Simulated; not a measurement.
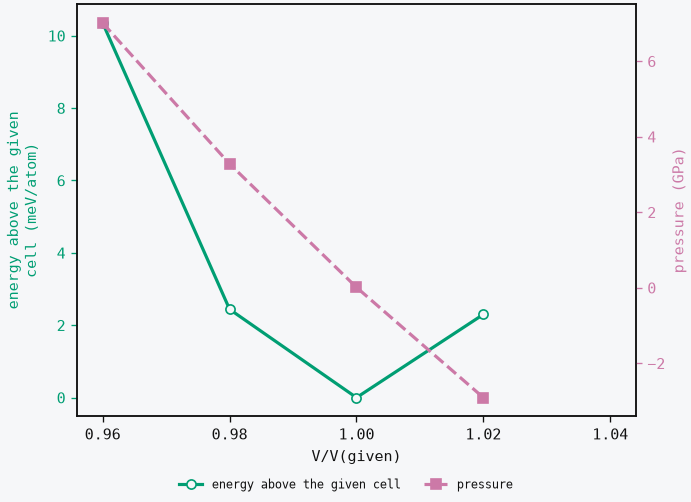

The plot gives the computed energy above the given cell and pressure against V/V(given) for GdB₂, space group P6/mmm (No. 191) (cell built by us, not taken from a database).

Cell as given: a = 3.297 Å, b = 3.297 Å, c = 3.959 Å, α = 90.00°, β = 90.00°, γ = 120.00°; 3 atoms.

Method: plane-wave density functional theory, PAW datasets, Gaussian smearing 0.05 eV: equation of state, the given zero-pressure cell scaled in volume with shape and atoms relaxed (as far as symmetry leaves them free). Level: r2SCAN with rVV10, collinear spin. Hubbard U_eff: Gd 4 eV. The state reached is ferromagnetic.

exact exchange fraction 0; fraction rule fixed; exchange screening 0 1/Å; wave cutoff 500 eV; k mesh 8×8×6.

V(given) is 12.42 Å³/atom.

The point at V/V(given) 1.04 is left out of the plot. What does the calculation give there?

```tsv
V/V(given)	energy above the given cell (meV/atom)	pressure (GPa)
1.04	8.87	-5.47
```

Limits of the calculation: filled bands differ between k-points; no spin-orbit coupling, which matters for these elements; state of the open shells carried from another run.

Time and hardware: 5 of the runs behind this (inputs of 3 atoms) took 9.9 to 17 s of wall time each (median 13 s), on 4 threads of Arm Neoverse V1. Launch command: `dft run input.yaml --threads 4 --pin off --max-ram 6144MiB --backend cpu --events-out ev --progress --plain --runs-dir out`. The hosts were shared, and the program was a development build.
